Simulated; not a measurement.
```
Mg Cd Te
1.0
     4.65548    0.00000    0.00000
     0.00000    4.65548    0.00000
     0.00000    0.00000   32.77658
Mg Cd Te
4 6 10
Direct
  0.50000 0.50000 0.09960
  0.00000 0.00000 0.59960
  0.00000 0.00000 0.40040
  0.50000 0.50000 0.90040
  0.00000 0.00000 0.19923
  0.50000 0.50000 0.69923
  0.50000 0.50000 0.30077
  0.00000 0.00000 0.80077
  0.00000 0.00000 0.00000
  0.50000 0.50000 0.50000
  0.50000 0.00000 0.25000
  0.00000 0.50000 0.75000
  0.00000 0.50000 0.35178
  0.50000 0.00000 0.85178
  0.50000 0.00000 0.44901
  0.00000 0.50000 0.94901
  0.50000 0.00000 0.05099
  0.00000 0.50000 0.55099
  0.00000 0.50000 0.14822
  0.50000 0.00000 0.64822
```

Space group I-4m2; a structure generated by program, which may or may not match a known phase.

The calculation used an electronic-structure code, DFT PBE, scalar-relativistic, plane waves, PAW.

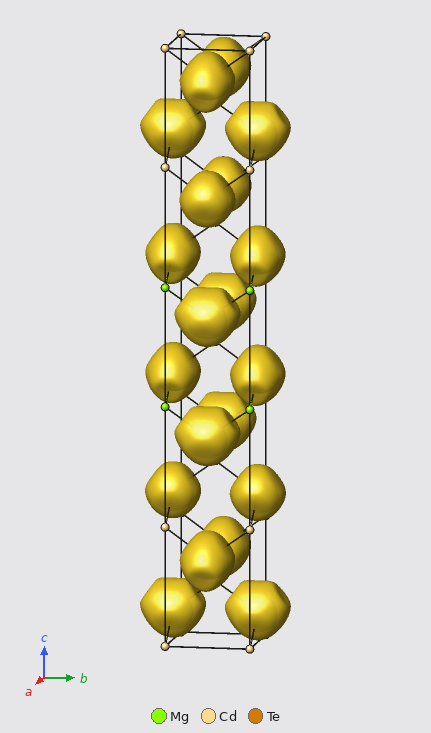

Mg2Cd3Te5. Isosurface of the electron localisation function at 0.6 (yellow), seen slightly off an axis. Only the valence region is drawn (cores and ρ < 0.01 e/Å³ removed). Sticks mark near contacts.

Describe the localisation domains.

The surface consists of ten regions wrapped around Te (the valence shell of each), counted in one cell of 20 atoms. Any copies at cell faces, edges or corners count once. Profiles from the grid: Mg–Te (2.82 Å): the ELF peaks at about 0.85 in the valence shell of Te, 1.4 Å from its nucleus, and is about 0.85 at the midpoint. Cd–Te (2.86 Å): the ELF is about 0.50 at the midpoint and 0.15 at its lowest between the atoms.

Time and hardware: the PBE single point behind this (10 atoms in its input) took 1.7 min on 4 threads of AMD EPYC 9R45 (Zen 5), with a peak memory of 3.9 GiB. The command was `dft run input.yaml --threads 4 --pin off --max-ram 8192MiB --backend cpu --events-out ev --progress --plain --runs-dir out`. The host was shared, so the time is rough. The program was a development build.
